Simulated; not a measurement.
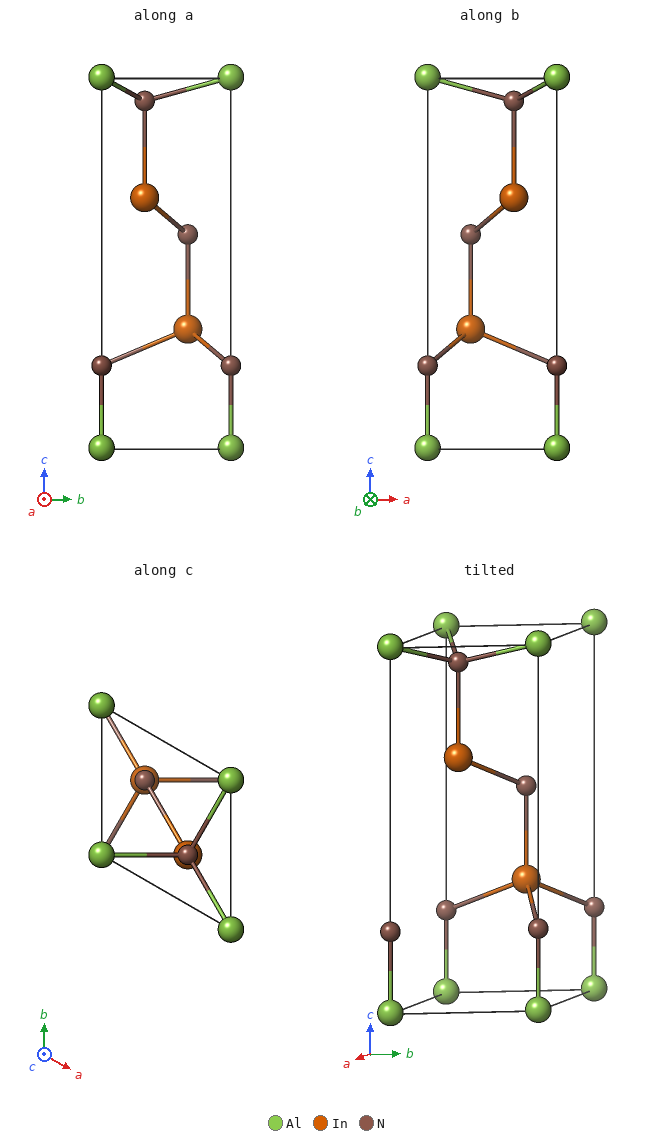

This ball-and-stick model is shown along the a axis, along the b axis, along the c axis and slightly off an axis. The wireframe shows the conventional unit cell.

Lattice parameters: a = 3.3788 Å, b = 3.3788 Å, c = 8.3838 Å, α = 90.000°, β = 90.000°, γ = 120.000°.

Express the structure as a CIF in P1 with every atom of the cell, with free fractional coordinates to two decimals.

```cif
data_structure
_symmetry_space_group_name_H-M 'P 1'
_symmetry_Int_Tables_number 1
_cell_length_a 3.3788
_cell_length_b 3.3788
_cell_length_c 8.3838
_cell_angle_alpha 90.000
_cell_angle_beta 90.000
_cell_angle_gamma 120.000
_cell_volume 82.89
loop_
_atom_site_label
_atom_site_type_symbol
_atom_site_fract_x
_atom_site_fract_y
_atom_site_fract_z
_atom_site_occupancy
Al1 Al 0.00 0.00 0.00 1
In1 In 0.6667 0.3333 0.68 1
In2 In 0.3333 0.6667 0.32 1
N1 N 0.6667 0.3333 0.94 1
N2 N 0.3333 0.6667 0.58 1
N3 N 0.00 0.00 0.23 1
```

Its origin is a structure type filled with these elements by a generator (whether the compound takes this form wasn't checked). Earlier steps of the study, as a rule a relaxation of our own, may have changed the cell and positions, so they can lie some per cent off the listed ones. An electronic-structure calculation with the program was run on it.
